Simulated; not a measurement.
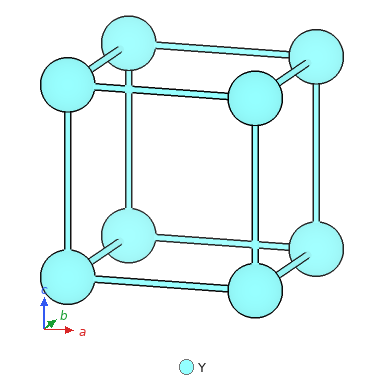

System: Y, space group Pm-3m (No. 221). The picture shows the conventional cell.

Starting cell:
```xyz
1
Lattice="3.2721 0.0000 0.0000 0.0000 3.2721 0.0000 0.0000 0.0000 3.2721" Properties=species:S:1:pos:R:3 pbc="T T T"
Y     0.0000    0.0000    0.0000
```

Calculation: plane-wave DFT, scalar-relativistic PAW made under PBE with cores redone for the functional, no dispersion; the given relaxed cell is scaled uniformly, energy at zero smearing counts from the unscaled cell, pressure at the given Fermi-Dirac smearing is positive in compression. Level: PBE, no spin polarisation.

wave cutoff 420 eV; smearing width 0.1 eV; k mesh 11×11×11.

V(given) is 35.03 Å³/atom; the printed pressures vanish at a volume slightly off the minimum of the energy fit, as a finite basis (Pulay stress) and smearing make them.

Describe the result: the energy change per atom and pressure against V/V(given). The V/V(given) takes the values 0.88, 0.92, 0.96, 1.00, 1.04, 1.08, 1.12.

A third-order Birch–Murnaghan fit gives V0 = 34.73 Å³/atom, B0 = 27.1 GPa and B′ = 3.3. The energy change per atom is 43.81 meV at V/V(given) 0.88 and 41.20 meV at 1.12; the lowest computed point is at V/V(given) 1.00 (0.00 meV), in a single well. The pressure falls from 4.01 GPa at V/V(given) 0.88 to −2.55 GPa at 1.12, and changes sign near 1.00.

```tsv
V/V(given)	energy change per atom (meV)	pressure (GPa)
0.88	43.81	4.01
0.92	16.85	2.41
0.96	2.88	1.06
1.00	0.00	-0.09
1.04	6.44	-1.05
1.08	20.60	-1.86
1.12	41.20	-2.55
```

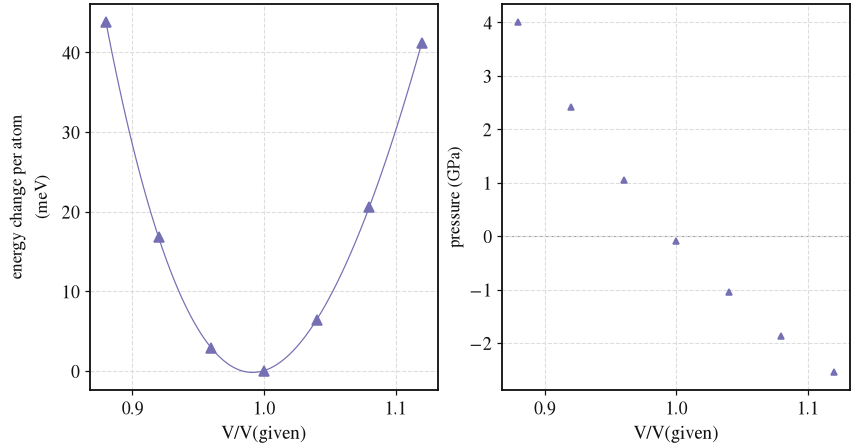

Cost: 7 timed runs behind this (PBE equation of state) took 2 to 3.2 s of wall time each (median 2.6 s), on one thread of Intel Xeon Platinum 8259CL (Skylake/Cascade Lake). Launch command: `dft run input.yaml --threads 1 --pin off --max-ram 3584MiB --backend cpu --events-out ev --progress --plain --runs-dir out`. The hosts were shared, so the times are rough. The program was a development build.
